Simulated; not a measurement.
Take the following structure.

```
La C
1.0
     3.99835    0.00000    0.00000
     0.00000    3.99835    0.00000
     0.00000    0.00000    6.59647
La C
2 4
Direct
  0.00000 0.00000 0.00000
  0.50000 0.50000 0.50000
  0.00000 0.00000 0.40271
  0.50000 0.50000 0.09729
  0.50000 0.50000 0.90271
  0.00000 0.00000 0.59729
```

### Give a crystallographic description of this input.

It has the composition LaC₂. It belongs to space group I4/mmm (No. 139) and has a body-centred tetragonal lattice. Cell content: 2 La, 4 C, that is 2 formula units. Each La atom is coordinated by ten C at 2.66 to 2.90 Å. Each C has five La and one C (2.66 to 2.90 Å to La, 1.28 Å to C). The bonds build a three-dimensional framework.

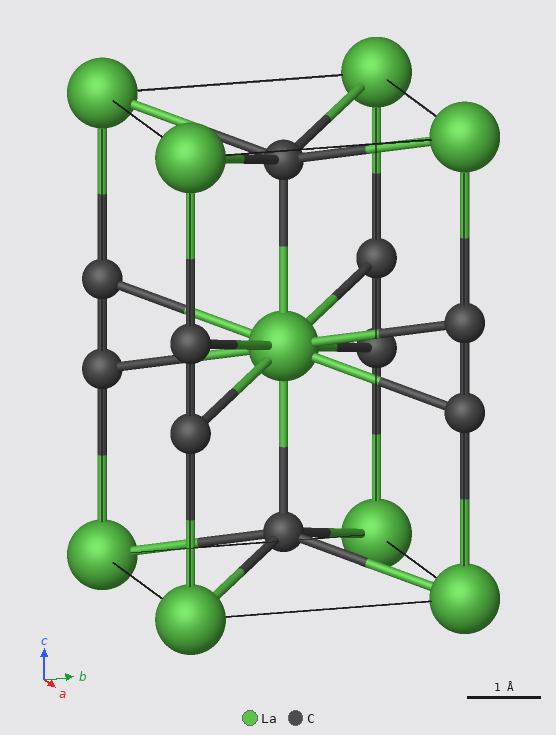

This ball-and-stick model is shown slightly off an axis. The lines enclose the conventional unit cell; boundary atoms appear with their images.

The model was built from a structure type known for this compound. It was relaxed at fixed volume with DFT HSE06, scalar-relativistic, plane waves, PAW.

The HSE06 fixed-volume relaxation behind this (3 atoms in its input) took 3 min of wall time on 4 threads of Arm Neoverse V2, with a peak memory of 3.7 GiB. Command: `dft run input.yaml --threads 4 --pin off --max-ram 8192MiB --backend cpu --events-out ev --progress --plain --runs-dir out`. The host was shared with other jobs. The program was a development build.
